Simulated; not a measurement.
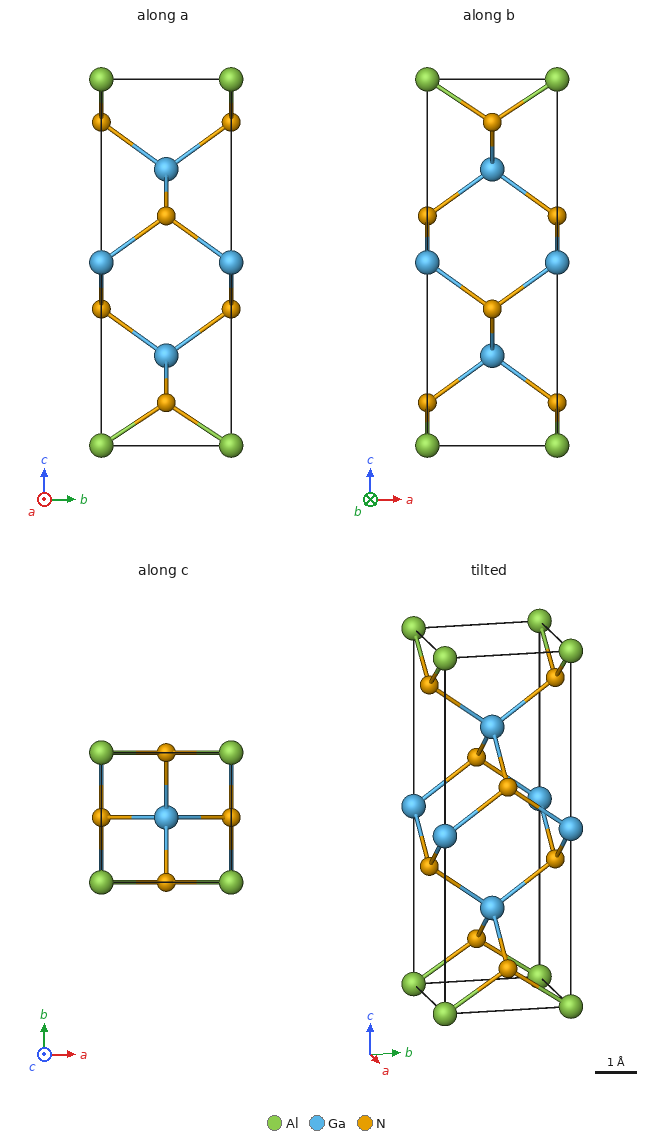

Drawn in the ball-and-stick manner and seen along the a axis, along the b axis, along the c axis and slightly off an axis. Atoms at the boundary of the conventional unit cell (the box) are drawn once for each face, edge or corner they touch.

Lattice parameters: a = 3.1928 Å, b = 3.1928 Å, c = 9.0083 Å, α = 90.000°, β = 90.000°, γ = 90.000°.

Question: Write the structure as a CIF with its space group and independent sites, with free fractional coordinates to two decimals.

Answer:
```cif
data_structure
_symmetry_space_group_name_H-M 'P -4 m 2'
_symmetry_Int_Tables_number 115
_cell_length_a 3.1928
_cell_length_b 3.1928
_cell_length_c 9.0083
_cell_angle_alpha 90.000
_cell_angle_beta 90.000
_cell_angle_gamma 90.000
_cell_volume 91.83
loop_
_atom_site_label
_atom_site_type_symbol
_atom_site_symmetry_multiplicity
_atom_site_Wyckoff_symbol
_atom_site_fract_x
_atom_site_fract_y
_atom_site_fract_z
_atom_site_occupancy
Al1 Al 1 a 0.00 0.00 0.00 1
Ga1 Ga 2 f 0.50 0.50 0.25 1
Ga2 Ga 1 d 0.00 0.00 0.50 1
N1 N 2 g 0.00 0.50 0.12 1
N2 N 2 g 0.00 0.50 0.63 1
```

The initial geometry was a structure type filled with these elements by a generator (whether the compound takes this form wasn't checked). The atoms were relaxed in a fixed cell with DFT PBE, scalar-relativistic, plane waves, PAW.
